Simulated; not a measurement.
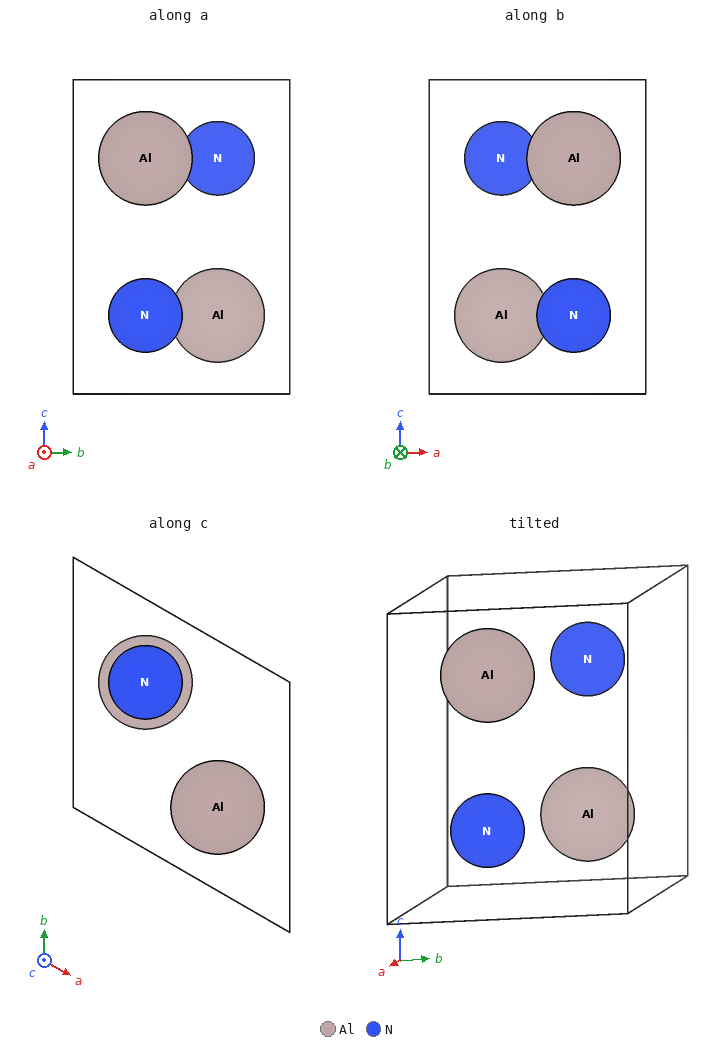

Structure drawing (spheres-only), viewed along the a axis, along the b axis, along the c axis and slightly off an axis. The outline marks the conventional unit cell.

Lattice parameters: a = 3.1909 Å, b = 3.1909 Å, c = 4.0095 Å, α = 90.000°, β = 90.000°, γ = 120.000°.

Q: Express the structure as a CIF in P1 with every atom of the cell.

A:
```cif
data_structure
_symmetry_space_group_name_H-M 'P 1'
_symmetry_Int_Tables_number 1
_cell_length_a 3.1909
_cell_length_b 3.1909
_cell_length_c 4.0095
_cell_angle_alpha 90.000
_cell_angle_beta 90.000
_cell_angle_gamma 120.000
_cell_volume 35.36
loop_
_atom_site_label
_atom_site_type_symbol
_atom_site_fract_x
_atom_site_fract_y
_atom_site_fract_z
_atom_site_occupancy
Al1 Al 0.3333 0.6667 0.2500 1
Al2 Al 0.6667 0.3333 0.7500 1
N1 N 0.6667 0.3333 0.2500 1
N2 N 0.3333 0.6667 0.7500 1
```

The model was built from a structure type filled with these elements by a generator (whether the compound takes this form wasn't checked). The cell was then strained or its atoms displaced on purpose. It went into a calculation with the program.

At this level of theory the cell isn't at rest (compressed, at 31 GPa), so its distances can differ from those at equilibrium, the more so the softer the solid.

The PBE single point behind this (4 atoms in its input) took 1.4 s on 4 threads of Arm Neoverse N1. Launch command: `dft run input.yaml --threads 4 --pin off --max-ram 3686MiB --backend cpu --events-out ev --progress --plain --runs-dir out`. The host was shared, and the program was a development build.
